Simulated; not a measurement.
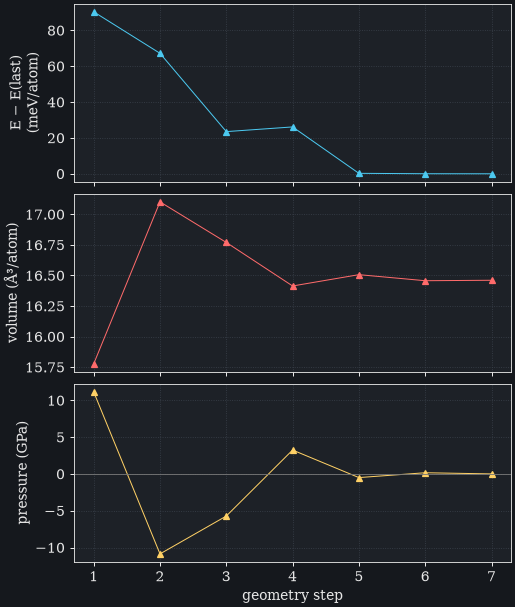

History of a geometry optimisation. W (P6_3/mmc, 2 atoms in the cell); DFT PBE, scalar-relativistic, plane waves, PAW; cutoff 600 eV, 8×8×4 k-mesh, Gaussian smearing of 0.05 eV. Atoms and cell relax. A closing SCF on a freshly chosen basis isn't drawn.

The optimisation met its thresholds at geometry 7, counting the start as the first. The energy fell by about 90 meV/atom from the first step to the last. Step 4 went uphill and was rejected by the line search. All forces vanish by symmetry, so only the cell moves. The volume grows from 15.8 to 16.5 Å³ per atom (+4 %), overshooting to 17.1 at step 2, as the pressure goes from 11 GPa to about 0 GPa.

Run time: the PBE cell relaxation behind this (2 atoms in its input) took 3.6 s on 4 threads (processor not recorded). The program was a development build.
